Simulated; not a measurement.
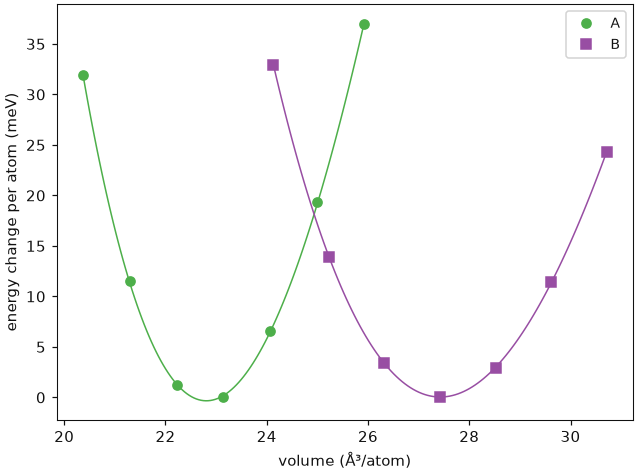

The figure compares two calculations of the energy against volume, each curve from its own zero. The first is for Ti, space group Fd-3m (No. 227).

The cell holds 2 atoms.

How it was computed, with an electronic-structure code: plane-wave DFT, scalar-relativistic PAW made under PBE with cores redone for the functional, no dispersion; the given relaxed cell is scaled uniformly, energy at zero smearing counts from the unscaled cell, pressure at the given Fermi-Dirac smearing is positive in compression. Level: PBE, no spin polarisation.

| setting | value |
| --- | --- |
| wave cutoff | 420 eV |
| smearing width | 0.1 eV |
| k mesh | 16×16×16 |

In the second, the level changes from PBE without spin to PBE with spin, each curve being scaled from that level's own relaxed cell. The second calculation uses k mesh 10×10×10 and smearing width 0.05 eV.

**Which of A and B is the second calculation, and what did the change do?**

B. The equilibrium volume rises from 22.81 to 27.43 Å³/atom (+20 %) and the bulk modulus falls from 33.9 to 22.8 GPa (−33 %). The moments swell the lattice: the magnetovolume effect. The second run's state is ferromagnetic.

For PBE with spin, limits of the calculation: search for a lower magnetic state is off.

V0 and the bulk modulus come from third-order Birch–Murnaghan fits.

Cost: 14 timed runs behind this (PBE equation of state; inputs of 2 atoms) took 3.1 to 8.9 s of wall time each (median 5.2 s), on 1 to 2 threads of Arm Neoverse V1 (where recorded). Some hosts were shared with other jobs. The program was a development build.
